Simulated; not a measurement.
```xyz
17
Lattice="0.0000 5.4300 5.4300 5.4300 0.0000 5.4300 5.4300 5.4300 0.0000" Properties=species:S:1:pos:R:3 pbc="T T T"
Si    5.4288    0.0014    5.4295
Si    1.3487    1.3525    1.3496
Si    2.7120    2.7187    0.0161
Si    4.0775    4.0822    1.3502
Si    2.7124    0.0188    2.7155
Si    4.0784    1.3521    4.0793
Si    5.4113    2.7196    2.7167
Si    6.7739    4.0868    4.0837
Si    0.0151    2.7176    2.7140
Si    1.3495    4.0820    4.0782
Si    2.7143    5.4171    2.7152
Si    4.0804    6.7816    4.0816
Si    2.7148    2.7184    5.4122
Si    4.0805    4.0846    6.7770
Si    5.4283    5.4364    5.4326
Si    6.7781    6.7839    6.7792
Fe    8.1433    8.1521    8.1476
```

The SCF solution may not be the lowest one; PAW files of the earlier set (soft_1); spin-polarised.

Computed with DFT r2SCAN, scalar-relativistic, plane waves, PAW.

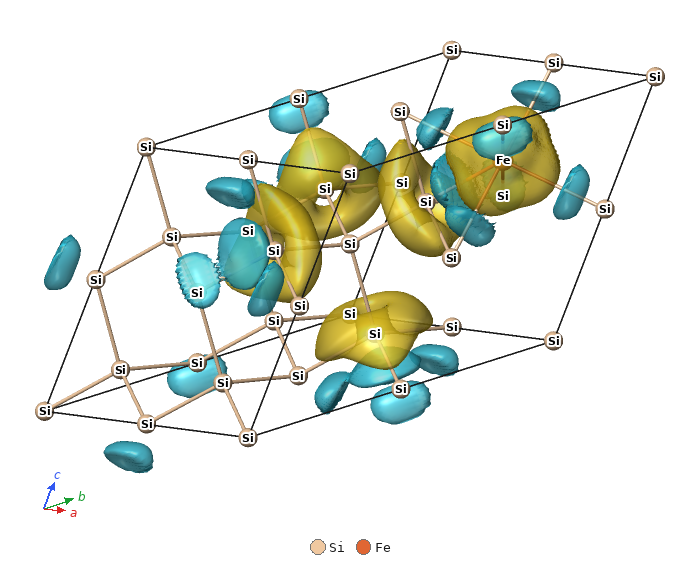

FeSi16 (cell with a defect). Isosurfaces of the magnetisation density (up minus down) at +0.008 (yellow) and −0.008 e/Å³ (cyan), seen at an oblique angle. Sticks mark near contacts.

In a PAW calculation such maps are meaningful between the atoms, not at the nuclei.

Question: Which atoms carry the moments, and with what signs?

Answer: The largest spin moments sit on Fe: +2.0 μB in one cell of 17 atoms: a single local moment. The cell of the calculation (17 atoms) carries 2.2 μB of net spin moment.

Run time: the r2SCAN relaxation behind this (17 atoms in its input) took 67 s of wall time on 4 threads of AMD EPYC 9R45 (Zen 5), with a peak memory of 2.1 GiB. Command: `dft run input.yaml --threads 4 --pin off --max-ram 10240MiB --backend cpu --events-out ev --progress --plain --runs-dir out`. The host was shared with other jobs. The program was a development build.
